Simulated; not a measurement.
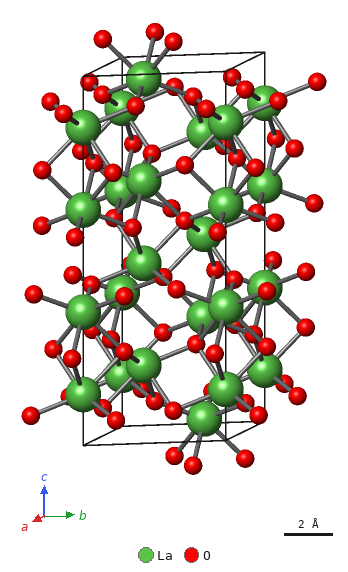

This is the input geometry for a relaxation of solid La₂O₃ (built on the corundum type). The picture is a ball-and-stick view of the conventional cell (3 times the calculation's cell), seen slightly off an axis. Lengths and directions refer to the drawn axes.

These are results of an electronic-structure code, DFT, r2SCAN, plane waves, PAW, not measurements.

Input
```yaml
crystal:
  lattice:
    - [3.1282970075, 1.8061231194, 5.268725681]
    - [-3.1282970075, 1.8061231194, 5.268725681]
    - [0.0, -3.6122462388, 5.268725681]
  atoms:
    - { symbol: La, position: [0.8616714449, 0.8616714449, 0.8616714449] }
    - { symbol: La, position: [0.3616714449, 0.3616714449, 0.3616714449] }
    - { symbol: La, position: [0.1383285551, 0.1383285551, 0.1383285551] }
    - { symbol: La, position: [0.6383285551, 0.6383285551, 0.6383285551] }
    - { symbol: O, position: [0.4632063422, 0.0367936578, 0.75] }
    - { symbol: O, position: [0.0367936578, 0.75, 0.4632063422] }
    - { symbol: O, position: [0.5367936578, 0.9632063422, 0.25] }
    - { symbol: O, position: [0.25, 0.5367936578, 0.9632063422] }
    - { symbol: O, position: [0.9632063422, 0.25, 0.5367936578] }
    - { symbol: O, position: [0.75, 0.4632063422, 0.0367936578] }
kpoints:
  mp_grid: { grid: [4, 4, 4] }
hamiltonian:
  xc: r2scan
scf:
  occupations: { method: fermi_dirac, width: 0.02 }
relax:
  f_tol: 0.005
  cell: {}
```

Launched with:
```bash
dft run input.yaml --threads 2 --pin off --max-ram 20275MiB --backend cpu --events-out ev --progress --plain --runs-dir out
```

> Where does the relaxation end?

Over 4 accepted moves (6 points after the start) the energy falls by 9.6 meV per cell of the calculation. The largest force component goes from 0.018 to 0.0012 eV/Å. The pressure goes from −1.13 to 0.01 GPa. The line search rejected the trial step at point 1 of the run, counted from 0. The SCF was repeated once at an unchanged geometry on a basis and grid sized afresh for the cell, which shifted the energy by 1.0 meV per cell of the calculation at most. The largest moves relative to the cell, 0.014 Å, are those of La1, La2, La3 and La4. La1 goes along +c. By element the largest moves are La 0.014 Å, O 0.007 Å. Cell: a = b 6.257 → 6.251 Å (−0.1 %), c 15.806 → 15.628 Å (−1.1 %). Volume −1.3 %. Among the contacts that change: La1–La4 3.530 → 3.519 Å, La1–O10 2.517 → 2.507 Å, La1–O7 2.408 → 2.401 Å. The space group stays R-3c (No. 167).

Step by step:

```tsv
step	E − E(0), meV/atom	largest force component, eV/Å	pressure, GPa	volume, Å³/atom	note
0	0.00	0.0182	-1.13	17.861	
1	0.34	0.0499	1.58	17.380	rejected
2	-0.93	0.0357	-0.10	17.677	
3	-0.99	0.0186	-0.30	17.659	
4	-1.05	0.0183	0.01	17.624	
5	-1.06	0.0013	0.00	17.626	
6	-0.96	0.0012	0.01	17.626	same geometry, new basis
```

Final geometry:

```
La O
1.0
     3.12527    1.80438    5.20950
    -3.12527    1.80438    5.20950
     0.00000   -3.60875    5.20950
La O
4 6
Direct
  0.86259 0.86259 0.86259
  0.36259 0.36259 0.36259
  0.13741 0.13741 0.13741
  0.63741 0.63741 0.63741
  0.46437 0.03563 0.75000
  0.03563 0.75000 0.46437
  0.53563 0.96437 0.25000
  0.25000 0.53563 0.96437
  0.96437 0.25000 0.53563
  0.75000 0.46437 0.03563
```

The end point in the same view:

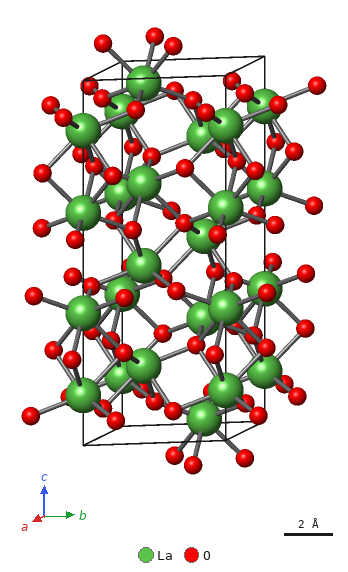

Timing: the r2SCAN relaxation behind this (10 atoms in its input) needed 37 s (wall time) on 2 threads of AMD EPYC 7R13 (Zen 3), with a peak memory of 1.2 GiB. The host was shared with other jobs. The program was a development build.
